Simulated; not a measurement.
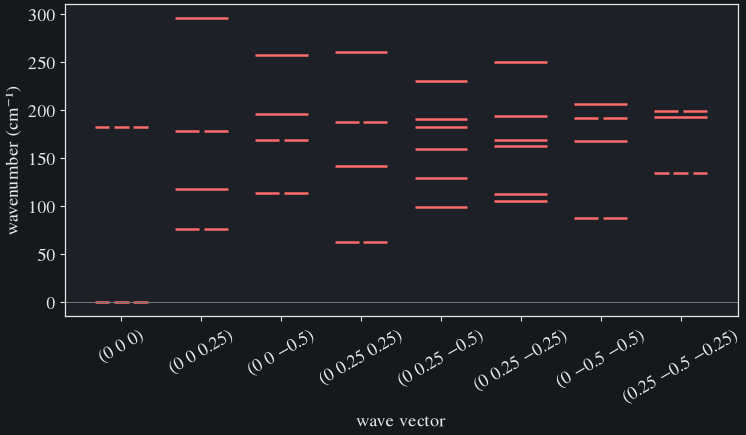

How it was computed, with an electronic-structure code: harmonic phonon frequencies at the irreducible points of a q mesh with atoms at rest in the given cell, q in fractions of the reciprocal cell vectors, no long-range term at q = 0, imaginary frequencies are negative, the first points where there are many; plane waves with PAW datasets. Level: PBE with D3(BJ), no spin polarisation.

wave cutoff 420 eV; k mesh 8×8×8; occupations fixed; pressure 0 GPa; phonon method linear response; q mesh 4×4×4.

Starting cell:
```
CELL_PARAMETERS angstrom
0.00000 2.67336 2.67336
2.67336 0.00000 2.67336
2.67336 2.67336 0.00000
ATOMIC_POSITIONS crystal
K 0.50000 0.50000 0.50000
F 0.00000 0.00000 0.00000
```

Caption: Phonon frequencies at several wave vectors (in fractions of the reciprocal vectors of the given cell) for KF, space group Fm-3m (No. 225) (cell built by us, not taken from a database). Imaginary frequencies are drawn as negative.

No frequency is imaginary, so the structure is stable to these displacements at the wave vectors computed. The highest mode among the wave vectors computed lies at 295.9 cm⁻¹, at (0 0 0.25) (at the zone centre itself the field of polar modes is left out).

Cost: the PBE+D3(BJ) phonon run behind this took 5.5 min of wall time on one thread of Intel Xeon at 2.5 GHz (Skylake/Cascade Lake), with a peak memory of 0.83 GiB. Launch command: `dft run input.yaml --threads 1 --pin off --max-ram 2560MiB --backend cpu --events-out ev --progress --plain --runs-dir out`. The host was shared with other jobs. The program was a development build.
